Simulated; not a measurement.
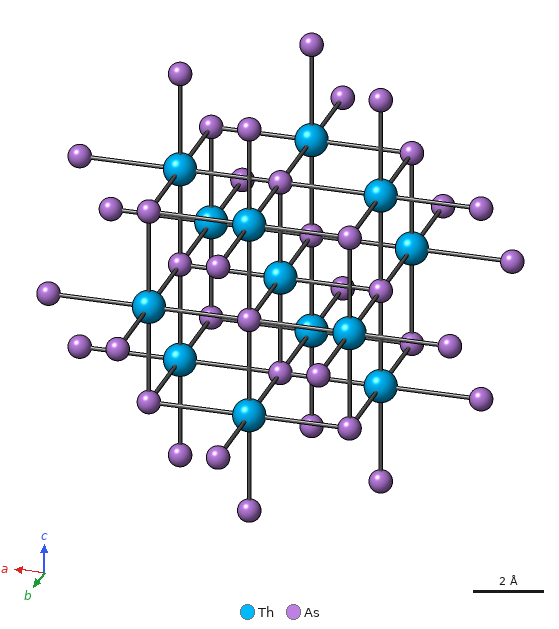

Reference structure: crystalline ThAs (built on the rocksalt type). Style: ball-and-stick. Shown: the conventional cell (4 times the calculation's cell), from a free direction. Lengths and directions refer to the drawn axes.

All numbers below come from an electronic-structure code, DFT PBE, spin-orbit coupling, plane waves, PAW. Set-up: plane-wave cutoff 420 eV; k-point mesh 10 × 10 × 10; occupations gaussian; smearing width 0.05 eV; spin-orbit.

Now this is done to it. The cell is strained by +0.9 % along a and −0.1 % across it (volume +0.8 %), the atoms keeping their fractional coordinates. No relaxation follows.

Input
```yaml
crystal:
  lattice:
    - [0.0, 3.0033446821, 3.0033446821]
    - [3.0333781289, 0.0, 3.0033446821]
    - [3.0333781289, 3.0033446821, 0.0]
  atoms:
    - { symbol: Th, position: [0.5, 0.5, 0.5] }
    - { symbol: As, position: [0.0, 0.0, 0.0] }
basis:
  ecutwfc: 420
  ecutrho_ratio: 4
kpoints:
  mp_grid: { grid: [10, 10, 10] }
hamiltonian:
  xc: pbe
scf:
  occupations: { method: gaussian, width: 0.05 }
output:
  forces: true
  stress: true
  eigenvalues: true
  populations: true
  hubbard: { sites: [{ species: Th, l: f }] }
magnetization:
  noncollinear: true
  spin_orbit: true
```

Command:
```bash
dft run input.yaml --threads 4 --pin off --max-ram 8192MiB --backend cpu --events-out ev --progress --plain --runs-dir out
```

Predict the response.

The energy rises by 1.9 meV per atom. The pressure goes from −0.2 to −0.9 GPa. The principal stresses (compression positive) are −2.2 GPa along a and −0.3 GPa across it. All forces vanish by symmetry. Both are metals. Among the bonded contacts that change: As–Th 3.005 → 3.003 to 3.033 Å. The space group (tolerance 0.01 Å) goes from Fm-3m (No. 225) to I4/mmm (No. 139).

Cost: of two timed runs behind this (PBE single point with spin-orbit coupling; inputs of 2 atoms), the shorter took 5.7 s of wall time and the longer 13 s, on 4 threads of Arm Neoverse V1. The hosts were shared, and the program was a development build.
